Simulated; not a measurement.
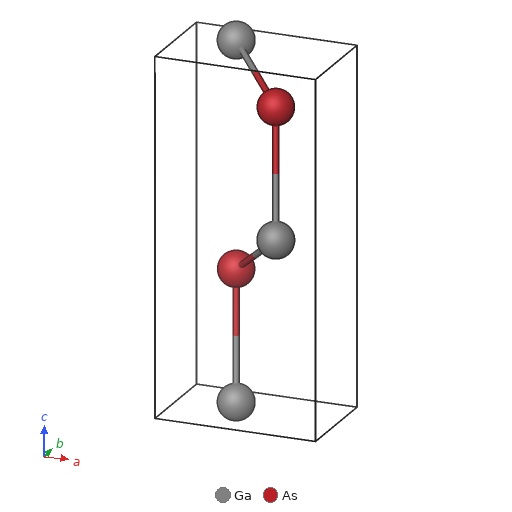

System: GaAs, space group P6_3mc (No. 186) (cell built by us, not taken from a database). The picture shows the cell.

The given structure:
```
CELL_PARAMETERS angstrom
3.87456 0.00000 0.00000
-1.93728 3.35547 0.00000
0.00000 0.00000 6.65958
ATOMIC_POSITIONS crystal
Ga 0.33333 0.66667 0.00353
Ga 0.66667 0.33333 0.50353
As 0.33333 0.66667 0.37147
As 0.66667 0.33333 0.87147
```

Method: Born effective charges by linear response at the zone centre, in units of the proton charge, Cartesian axes of the given cell; DFT, r2SCAN, plane waves, PAW. Level: r2SCAN, no spin polarisation.

```csv
setting,value
periodic directions,3
potentials,PAW
wave cutoff,500 eV
k mesh,6×6×4
```

Describe the result: the mean Born effective charge of each atom. The cases: Ga 1; Ga 2; As 1; As 2.

All are equal in size, 2.00 e, and the charges add up to 0.00 e. Ga 1, Ga 2, As 1 and As 2 are equally anisotropic; for Ga 1: its diagonal components run from 1.89 to 2.22 e.

```csv
atom,mean Born effective charge (e),Born charge xx (e),Born charge zz (e)
Ga 1,2.004,1.894,2.224
Ga 2,2.004,1.894,2.224
As 1,-2.004,-1.894,-2.224
As 2,-2.004,-1.894,-2.224
```

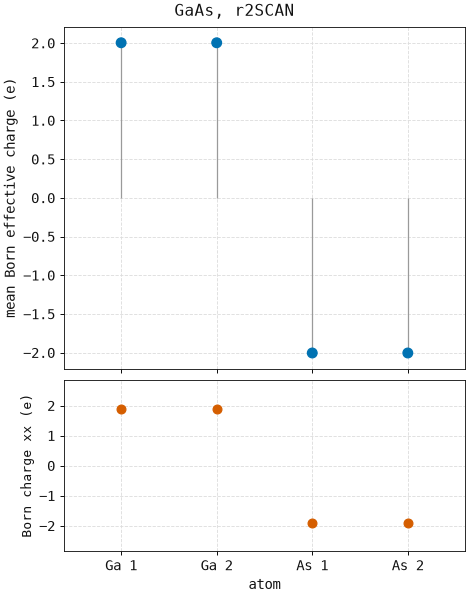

Cost: the run behind this (4 atoms in its input) took 6 min on 2 threads of AMD EPYC 7R13 (Zen 3), with a peak memory of 2.7 GiB. Launch command: `dft run input.yaml --threads 2 --pin off --max-ram 29491MiB --backend cpu --events-out ev --progress --plain --runs-dir out`. The host was shared, so the time is rough. The program was a development build.
